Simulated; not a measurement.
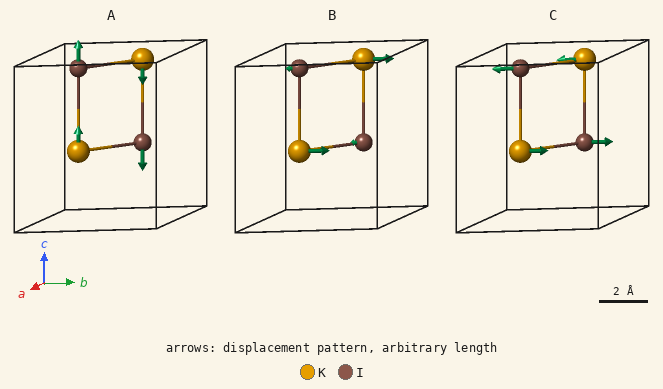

Three optical modes of solid KI (a generated structure) at the zone centre, in no order (one member of each degenerate set). The green arrows give the relative displacements of the atoms. The picture is a ball-and-stick view of the cell of the calculation, seen slightly off an axis.

These are results of DFT PBE, scalar-relativistic, plane waves, PAW, not measurements. (plane-wave cutoff 420 eV; k-point mesh 6 × 6 × 4; occupations fixed; no spin polarisation)

Frequencies are those without the non-analytic (LO–TO) term.

> Order them from the lowest to the highest frequency (imaginary ones first).

C (31 cm⁻¹), A (48 cm⁻¹), B (94 cm⁻¹). C, E₂g: All motion is along b; atoms of one kind move against one another, with no net shift of any sublattice; it mainly bends the I–K bonds; the kinetic energy is shared as I 80 %, K 20 %. A, B₁g: All motion is along c; atoms of one kind move against one another, with no net shift of any sublattice; it mainly bends the I–K bonds; the kinetic energy is shared as I 84 %, K 16 %. B, E₁u: The K sublattice moves against the I sublattice, along b; it stretches short I–K bonds (3.52 Å); the kinetic energy is shared as K 76 %, I 24 %.

The PBE phonon run behind this took 3.1 min of wall time on one thread of Intel Xeon 6975P-C (Granite Rapids), with a peak memory of 1.7 GiB. Launch command: `dft run input.yaml --threads 1 --pin off --max-ram 2048MiB --backend cpu --events-out ev --progress --plain --runs-dir out`. The host was shared, so the time is rough. The program was a development build.
